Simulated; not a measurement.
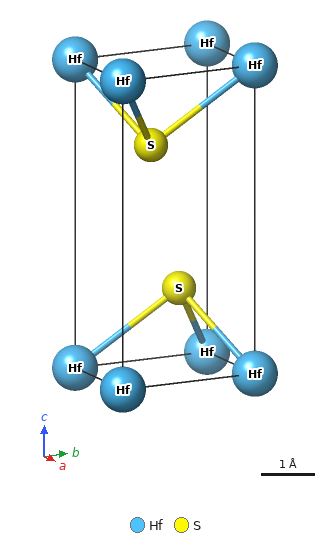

The structure as given in the input (ball-and-stick view of the cell of the calculation, seen slightly off an axis). An atom can appear more than once, as a periodic image. Near neighbours in the periodic cell (some may lie outside the picture): Hf has 6 S at 2.53 Å; S has 3 Hf at 2.53 Å.

HfS$_{2}$: band-structure calculation

- system: HfS$_{2}$ (P-3m1, 3 atoms in the cell)
- method: DFT, PBE, plane waves, PAW, no spin polarisation

The structure was built on a prototype by a generator. The geometry comes from this level: r2scan-rvv10 (a point of a series of strains). It belongs to a series of runs on one base structure; here: epitaxial_xy strain -2.0%. Figures and captions count atoms from 1; the log counts them from 0 in places.

**The program's output**
```
scf.n_extra_bands = 4 over 19 filled bands (N_el = 38.0): the run solves 23 bands
Engine: dft, x86_64-unknown-linux-gnu
Pseudopotentials: kind: paw
Pseudopotential: Hf, paw, valence charge 26, recommended cutoff 420 eV (normal), Hf.paw
Pseudopotential: S, paw, valence charge 6, recommended cutoff 420 eV (normal), S.paw
Functional definition: PBE
  parameter kappa = 0.804
  parameter beta = 0.06672455060314922
  exchange = pbe_x(kappa = kappa, mu = beta*pi^2/3)
  correlation = pbe_c(beta = beta)
Crystal: 3 atoms, lattice volume = 65.061 Å³
Basis set: ecut = 420 eV, 1285 PW (Γ), exchange–correlation on 48×48×80 points (8 copies of the dense FFT grid, shifted against one another)
Bands: 23, of which v1, the nominal top of the filled ones, is band 19 counted from 1 (18 counted from 0)
Symmetry: 12 space group operations
Space group: P-3m1 (ITA 164), of the structure as read, at distance tolerance 4.0e-5 Å
k-points: 69 of 576
Non-local potential: Hf, projectors of the file, l = 0: 3, l = 1: 2, l = 2: 2, l = 3: 3
Non-local potential: S, projectors of the file, l = 0: 2, l = 1: 2, l = 2: 2
PAW form: soft (Blöchl's): semilocal exchange-correlation on the pseudo side does not see the compensation charge
PAW one-centre angular grid: Hf, 590 points (default); XC on 64 Gauss nodes
PAW one-centre angular grid: S, 110 points (default); XC on 64 Gauss nodes
Initial density: superposition of atomic densities (neutral atoms: chi_scale 0, normalization atom), corrected by the library's trained network
Initial wavefunctions: pseudopotential atomic-orbital guess
Functional: x = pbe(κ = 0.804, μ = 0.2195149727645171), c = pbe(β = 0.06672455060314922)
SCF iter   1: F=—  HF=-17530.126930 eV  |F-HF|=—  |Δ(HF+E_count)|=         —  Δρ=1.32e-3  dr2=4.81e-4  ethr=1.77e-3  ⟨swp⟩=6.0  Hψ=6843  notcnv=0
preconditioner: auto → Resta (q_TF=auto, 2.494 Å⁻¹)  ε∞=5.6  [insulator: Δε(μ)=0.863 eV  Ē_g=11.786 eV  σ=0.020 eV  W_gap=1.00  n_scr=22 (ndim 8)  ℏωp=25.2 eV  f_vac=0.065  D(μ)=0.00/eV (n_scr^D=0)  ε∞_Penn≈5.6]
SCF iter   2: F=—  HF=-17530.126467 eV  |F-HF|=—  |Δ(HF+E_count)|=   4.63e-4  Δρ=8.15e-4  dr2=2.10e-4  ethr=1.27e-6  ⟨swp⟩=2.9  Hψ=3653  notcnv=0
SCF iter   3: F=—  HF=-17530.126815 eV  |F-HF|=—  |Δ(HF+E_count)|=   3.48e-4  Δρ=2.05e-4  dr2=9.66e-5  ethr=5.52e-7  ⟨swp⟩=2.0  Hψ=2436  notcnv=0
SCF iter   4: F=—  HF=-17530.126826 eV  |F-HF|=—  |Δ(HF+E_count)|=   1.10e-5  Δρ=9.03e-5  dr2=1.56e-5  ethr=2.54e-7  ⟨swp⟩=2.0  Hψ=1839  notcnv=0
SCF iter   5: F=—  HF=-17530.126828 eV  |F-HF|=—  |Δ(HF+E_count)|=   2.62e-6  Δρ=4.21e-5  dr2=2.27e-6  ethr=4.10e-8  ⟨swp⟩=2.0  Hψ=2531  notcnv=0
SCF iter   6: F=—  HF=-17530.126829 eV  |F-HF|=—  |Δ(HF+E_count)|=   5.04e-7  Δρ=2.01e-5  dr2=5.54e-7  ethr=5.97e-9  ⟨swp⟩=2.0  Hψ=2707  notcnv=0
SCF iter   7: F=-17530.126829 eV  HF=-17530.126829 eV  |F-HF|=3.05e-8  |Δ(HF+E_count)|=   1.18e-7  Δρ=6.80e-6  dr2=5.61e-8  ethr=2.63e-10  ⟨swp⟩=6.1  Hψ=10944  notcnv=0
SCF 1 converged in 7 iterations: F = -17530.126829 eV  dr2 = 5.61e-8
  greatest PAW one-centre occupation: 0.999 electrons in one spin orbital (limit 2), on the Hf atom at site 0 (counted from 0), in its partial waves of l = 0
```

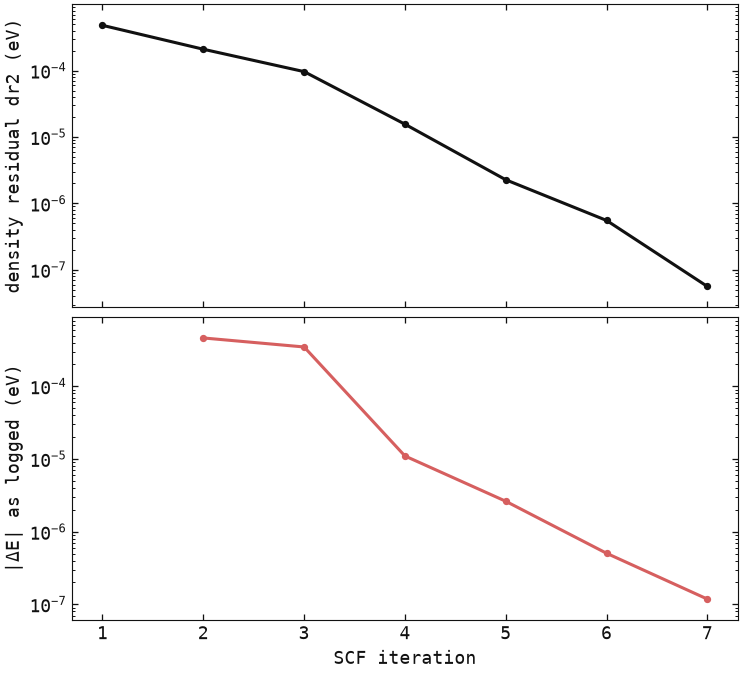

Convergence of the self-consistent field: density residual dr2 and size of the energy change against the SCF iteration. The residual falls at every step.

```
NSCF: frozen V_eff on 8 k-points
SCF converged after 7 iterations
Free energy (F): -17530.126829 eV
Harris-Foulkes:  -17530.126829 eV  (|F-HF|=3.05e-8)
Internal energy: -17530.126829 eV  (E = F + TS)
E sigma→0 (E₀):  -17530.126829 eV
Fermi energy:    9.914788 eV
--- Per-component energies (eV) ---
  E_band       = -191.359578
  E_kinetic    = 636.562964
  E_local      = -8212.196968  (includes V_loc(G=0)·N_el)
  E_nonlocal   = -1186.565818
  E_hartree    = 3799.229857
  E_xc         = -494.908926
  E_vxc        = -441.877965  (∫ρ·V_xc dr)
  E_paw        = -8127.841104  (= ΣΔE_a)
  E_vpaw       = 1414.270302  (= ΣTr[D̂ρ^β])
  E_aug_tail   = 0.000002  (compensation charges beyond the density's cutoff)
  E_ewald      = -3944.406836
  E_smearing   = -0.000000  (= −TS)
  E_closure    = 0.000000  (closes the sum)
  Σ components = -17530.126829   (vs F -17530.126829, Δ=0.00e0)
--- Forces (eV/Å), atoms counted from 1 ---
  atom   1  Hf     0.00000000     0.00000000     0.00000000
  atom   2  S      0.00000000    -0.00000000     0.14177761
  atom   3  S     -0.00000000     0.00000000    -0.14177761
  max |Σ_I F_I| component: 1.39e-17 eV/Å
--- Stress (GPa, compression-positive) ---
        5.408804      -0.000000      -0.000000
       -0.000000       5.408804      -0.000000
       -0.000000      -0.000000       2.903863
  P = ⅓ Tr σ = 4.5738 GPa (45.738 kbar)
--- Band table (eV; the first three rows and the last of 69) ---
  k-point 0: bands = ["-52.4200", "-21.1273", "-21.0029", "-21.0029", "-3.8027", "-2.6065", "-2.3739", "-2.3557", "-2.3557", "-2.3423", "-2.3423", "-2.3340", "-1.8073", "4.4805", "6.7535", "6.7535", "9.3914", "9.4862", "9.4862", "11.4905", "11.4905", "11.9169", "14.8728"]
  k-point 1: bands = ["-52.4200", "-21.1274", "-21.0029", "-21.0029", "-3.6974", "-2.6612", "-2.3739", "-2.3558", "-2.3558", "-2.3422", "-2.3422", "-2.3339", "-1.9460", "4.9417", "6.7727", "6.7727", "8.4792", "9.4193", "9.4193", "11.4703", "11.4703", "12.2127", "15.0749"]
  k-point 2: bands = ["-52.4200", "-21.1275", "-21.0029", "-21.0029", "-3.5602", "-2.7572", "-2.3740", "-2.3558", "-2.3558", "-2.3422", "-2.3422", "-2.3339", "-2.0696", "5.6278", "6.7925", "6.7925", "7.4902", "9.3538", "9.3538", "11.4499", "11.4499", "12.3535", "15.2958"]
  k-point 68: bands = ["-52.4101", "-21.1693", "-21.1693", "-21.0723", "-2.5072", "-2.5072", "-2.3653", "-2.3588", "-2.3515", "-2.3515", "-2.3381", "-1.9500", "-1.9500", "5.6531", "5.6531", "5.6782", "7.1671", "7.5189", "7.5189", "12.4180", "12.7773", "12.7773", "15.8978"]
```

**File bands.tsv**
```
# k_distance	band_0	band_1	band_2	band_3	band_4	band_5	band_6	band_7	band_8	band_9	band_10	band_11	band_12	band_13	band_14	band_15	band_16	band_17	band_18	band_19	band_20	band_21	band_22
# fermi_ev = 9.914788
# lock_threshold_ev = 1e-6
# [0, 0, 0] at k_distance = 0.000000
# [0.5, 0, 0] at k_distance = 1.019650
# [0.3333333333, 0.3333333333, 0] at k_distance = 1.608345
# [0, 0, 0.5] at k_distance = 2.899238
# [0.5, 0, 0.5] at k_distance = 3.918888
# [0.3333333333, 0.3333333333, 0.5] at k_distance = 4.507583
# [0, 0.25, 0.25] at k_distance = 5.330092
# [0, 0.5, 0.5] at k_distance = 5.904514
# levels_relative_to = fermi_ev
# free_energy_ev = -17530.126829
# largest_residual_norms_ev = 2.699e-3 5.192e-4 4.128e-4 5.254e-4 6.813e-4 6.242e-4 2.001e-3 1.542e-3 1.955e-3 1.179e-3 1.393e-3 1.777e-3 1.054e-3 1.904e-3 1.517e-3 1.700e-3 1.491e-3 2.596e-3 3.040e-3 9.691e-4 6.586e-4 7.969e-4 1.539e-3
0.000000	-62.334830	-31.042043	-30.917711	-30.917711	-13.717532	-12.521311	-12.288658	-12.270532	-12.270532	-12.257046	-12.257046	-12.248738	-11.722130	-5.434246	-3.161281	-3.161281	-0.523390	-0.428568	-0.428568	1.575731	1.575731	2.002123	4.958002
1.019650	-62.326038	-31.158084	-30.992711	-30.972285	-12.480980	-12.371736	-12.277034	-12.275885	-12.272566	-12.259660	-12.252947	-12.251582	-11.683933	-5.475951	-3.441047	-3.126757	-2.942692	-2.492022	-1.688736	0.642144	3.846841	3.999605	5.738529
1.608345	-62.324938	-31.084071	-31.084071	-30.986987	-12.421769	-12.421769	-12.280071	-12.273553	-12.266381	-12.266381	-12.252827	-11.861789	-11.861789	-4.550962	-4.113015	-4.113015	-2.702017	-2.702017	-2.197343	2.331397	3.325575	3.325575	5.297122
2.899238	-62.334830	-31.042286	-30.917701	-30.917701	-13.475003	-12.672021	-12.288779	-12.270563	-12.270563	-12.257008	-12.257008	-12.248735	-11.984367	-4.287000	-3.122267	-3.122267	-2.424625	-0.561035	-0.561035	1.535151	1.535151	2.438679	5.381010
3.918888	-62.326037	-31.158045	-30.992835	-30.972278	-12.458912	-12.456569	-12.277033	-12.275925	-12.272169	-12.259573	-12.252952	-12.251609	-11.588466	-5.577050	-4.051201	-3.096406	-3.000338	-1.428117	-1.414757	0.433579	3.833029	4.030715	5.180517
4.507583	-62.324938	-31.084050	-31.084050	-30.987099	-12.422004	-12.422004	-12.280052	-12.273594	-12.266265	-12.266265	-12.252838	-11.864823	-11.864823	-4.261670	-4.261670	-4.236571	-2.747647	-2.395875	-2.395875	2.503196	2.862512	2.862512	5.983005
5.330092	-62.330436	-31.040130	-31.017022	-30.945083	-13.003536	-12.498403	-12.282163	-12.264651	-12.264016	-12.262438	-12.256997	-12.224343	-11.892334	-4.667533	-3.688581	-3.154422	-2.966467	-1.327990	-0.896097	0.988599	2.896736	3.416386	4.674441
5.904514	-62.326037	-31.158045	-30.992835	-30.972278	-12.458912	-12.456569	-12.277033	-12.275925	-12.272169	-12.259573	-12.252952	-12.251609	-11.588466	-5.577050	-4.051201	-3.096406	-3.000338	-1.428117	-1.414757	0.433579	3.833029	4.030715	5.180517
```

**File rho_z.tsv**
```
# z_ang	rho[e/angstrom^3]
# format = dft-planar-average/11
# lattice	3.557690039	-0.000000000	0.000000000
# lattice	-1.778845020	3.081049953	0.000000000
# lattice	0.000000000	0.000000000	5.935413510
# sites	3
# site	72	0.000000000	0.000000000	0.000000000
# site	16	0.000000000	2.054033302	1.470154530
# site	16	1.778845020	1.027016651	4.465258980
0.000000	2.500349e0
0.148385	2.295989e0
0.296771	1.789728e0
0.445156	1.218060e0
0.593541	7.798840e-1
0.741927	5.384324e-1
0.890312	4.457851e-1
1.038697	4.217826e-1
1.187083	4.101846e-1
1.335468	3.927203e-1
1.483853	3.741289e-1
1.632239	3.584134e-1
1.780624	3.376112e-1
1.929009	3.002082e-1
2.077395	2.449655e-1
2.225780	1.829339e-1
2.374165	1.277091e-1
2.522551	8.663903e-2
2.670936	6.007006e-2
2.819321	4.553330e-2
2.967707	4.094077e-2
3.116092	4.553330e-2
3.264477	6.007006e-2
3.412863	8.663903e-2
3.561248	1.277091e-1
3.709633	1.829339e-1
3.858019	2.449655e-1
4.006404	3.002082e-1
4.154789	3.376112e-1
4.303175	3.584134e-1
4.451560	3.741289e-1
4.599945	3.927203e-1
4.748331	4.101846e-1
4.896716	4.217826e-1
5.045101	4.457851e-1
5.193487	5.384324e-1
5.341872	7.798840e-1
5.490257	1.218060e0
5.638643	1.789728e0
5.787028	2.295989e0
```

**File v_z.tsv**
```
# z_ang	v_es[eV]	v_tot[eV]
# format = dft-planar-average/11
# xc	pbe
# density_cutoff_ev	1680
# datasets	Hf=:simpson_from_first_knot:soft	S=:simpson_from_first_knot:soft
# lattice	3.557690039	-0.000000000	0.000000000
# lattice	-1.778845020	3.081049953	0.000000000
# lattice	0.000000000	0.000000000	5.935413510
# sites	3
# site	72	0.000000000	0.000000000	0.000000000
# site	16	0.000000000	2.054033302	1.470154530
# site	16	1.778845020	1.027016651	4.465258980
0.000000	-1.077031e0	-1.428405e1
0.148385	-8.800816e-1	-1.393688e1
0.296771	-2.656092e-1	-1.293305e1
0.445156	7.850080e-1	-1.142244e1
0.593541	2.092644e0	-9.736373e0
0.741927	3.074556e0	-8.475126e0
0.890312	3.373320e0	-7.963909e0
1.038697	3.296399e0	-7.990298e0
1.187083	3.365250e0	-8.060995e0
1.335468	3.702906e0	-7.852007e0
1.483853	4.202887e0	-7.248845e0
1.632239	4.877881e0	-6.162071e0
1.780624	5.881912e0	-4.493183e0
1.929009	7.463722e0	-2.138866e0
2.077395	9.589537e0	7.608836e-1
2.225780	1.169854e1	3.703041e0
2.374165	1.320278e1	6.065959e0
2.522551	1.408092e1	7.741742e0
2.670936	1.459190e1	8.932948e0
2.819321	1.485937e1	9.638800e0
2.967707	1.494279e1	9.865527e0
3.116092	1.485937e1	9.638800e0
3.264477	1.459190e1	8.932948e0
3.412863	1.408092e1	7.741742e0
3.561248	1.320278e1	6.065959e0
3.709633	1.169854e1	3.703041e0
3.858019	9.589537e0	7.608836e-1
4.006404	7.463722e0	-2.138866e0
4.154789	5.881912e0	-4.493183e0
4.303175	4.877881e0	-6.162071e0
4.451560	4.202887e0	-7.248845e0
4.599945	3.702906e0	-7.852007e0
4.748331	3.365250e0	-8.060995e0
4.896716	3.296399e0	-7.990298e0
5.045101	3.373320e0	-7.963909e0
5.193487	3.074556e0	-8.475126e0
5.341872	2.092644e0	-9.736373e0
5.490257	7.850080e-1	-1.142244e1
5.638643	-2.656092e-1	-1.293305e1
5.787028	-8.800816e-1	-1.393688e1
```

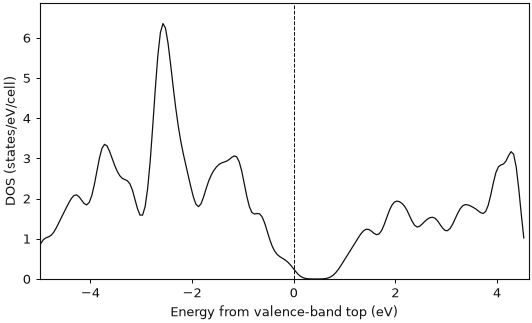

Density of states (the curve is built from the levels of the k mesh with Gaussians 0.3 eV wide, which also blur the band edges), with energies from the valence-band top. There is a gap of 0.86 eV on the k-point mesh. Small ripples come from the finite k-point mesh.

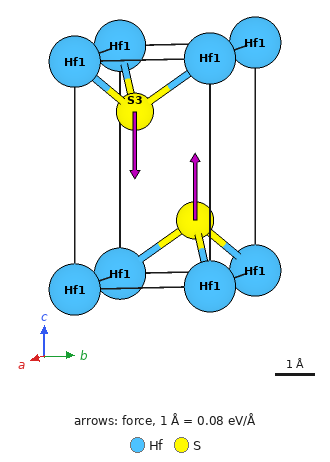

Forces on the atoms as pink arrows (ball-and-stick view of the cell of the calculation, seen slightly off an axis; atoms are numbered from 1 in the order of the input). The largest act on S2, S3 (0.14 eV/Å). The geometry is not a stationary point of this energy.

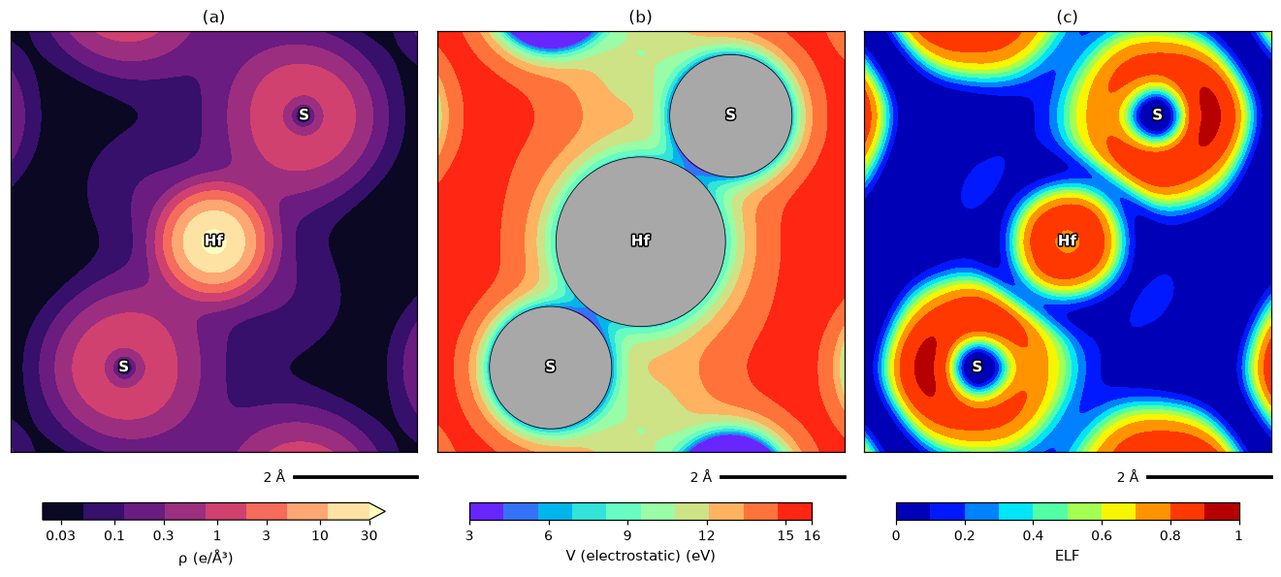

(a) valence electron density; (b) electrostatic potential energy of an electron; (c) ELF on the (110) plane of the conventional cell. Grey discs, where drawn, cover atomic cores. Hf–S (2.53 Å): ρ is about 0.48 e/Å³ halfway; the ELF is about 0.40 at the midpoint. Away from the nuclei the density in this plane falls to 0.01 e/Å³ at its lowest. The strong features right at Hf lie inside the PAW spheres (semicore, d or f shells) and say nothing about bonding. Outside the cores the potential energy rises away from the atoms and is highest about 2.3 Å from the nearest atoms; outside the discs it spans about 12 eV, and its zero is arbitrary. The fields are those of the smooth PAW valence density.

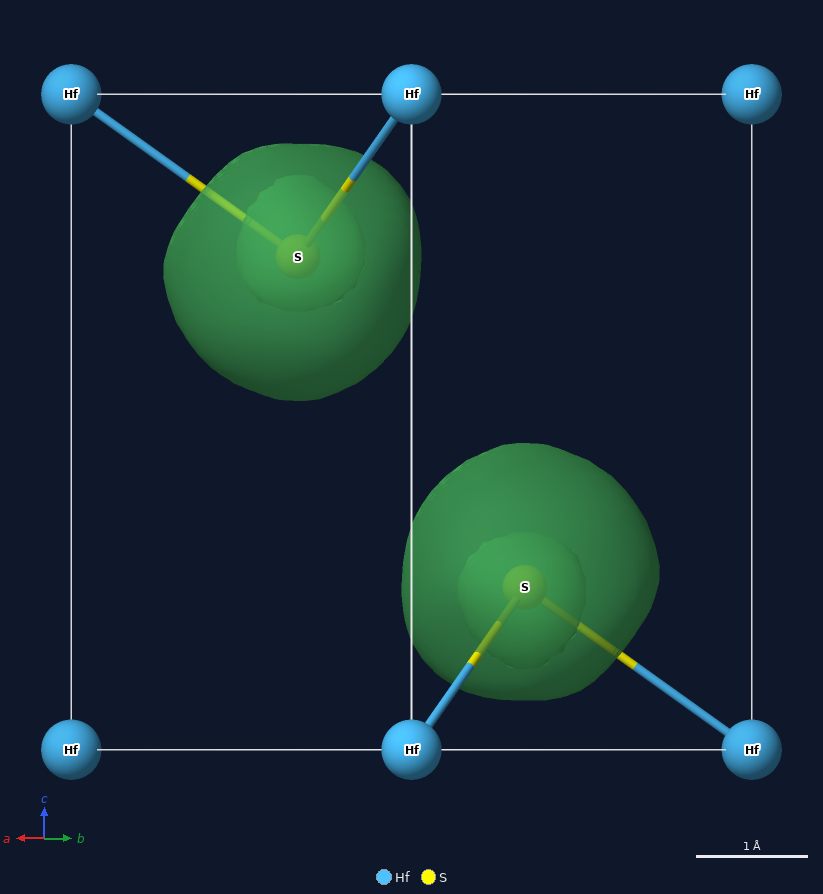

Isosurface of the ELF at 0.75 (green), seen along [110]. Core shells and regions of very low density are left out. Sticks mark near contacts. The outline is the cell set on symmetry axes. Values along the shortest contacts: Hf–S (2.53 Å): the ELF is about 0.40 at the midpoint.

This output came from the following input.

**Input**
```yaml
crystal:
  lattice:
    - [3.5576900393, 0.0, 0.0]
    - [-1.7788450196, 3.0810499528, 0.0]
    - [0.0, 0.0, 5.9354135096]
  atoms:
    - { symbol: Hf, position: [0.0, 0.0, 0.0] }
    - { symbol: S, position: [0.3333333333, 0.6666666667, 0.2476920146] }
    - { symbol: S, position: [0.6666666667, 0.3333333333, 0.7523079854] }
kpoints:
  mp_grid: { grid: [12, 12, 4] }
  band_path:
    path:
      - [0.0, 0.0, 0.0]
      - [0.5, 0.0, 0.0]
      - [0.3333333333, 0.3333333333, 0.0]
      - [0.0, 0.0, 0.5]
      - [0.5, 0.0, 0.5]
      - [0.3333333333, 0.3333333333, 0.5]
      - [0.0, 0.25, 0.25]
      - [0.0, 0.5, 0.5]
    npoints: 1
hamiltonian:
  xc: pbe
scf:
  occupations: { method: fermi_dirac, width: 0.02 }
  n_extra_bands: 4
output:
  forces: true
  stress: true
  eigenvalues: true
  write_density: true
  write_potential: true
  elf: true
  volumetric_format: npy
```

Command:
```bash
dft run input.yaml --threads 2 --pin off --max-ram 18432MiB --backend cpu --events-out ev --progress --plain --runs-dir out
```

**Results in brief**

| quantity | value |
| --- | --- |
| outcome | converged |
| space group (tolerance 0.01 Å) | P-3m1 (164) |
| electrons treated | 38 |
| free energy | −17530.1268 eV |
| Fermi energy | 9.915 eV |
| gap on the k-point mesh | 0.86 eV |
| pressure | 4.57 GPa |
| largest force (length of the vector) | 0.142 eV/Å |
| hardware | 2 threads of AMD EPYC (Zen 3), 264 GiB of memory available, shared host |
| wall time | 2.5 s (CPU time 4.7 s) |
| peak memory | 0.54 GiB |

**Notes**

Spin–orbit coupling is left out, which matters for Hf.
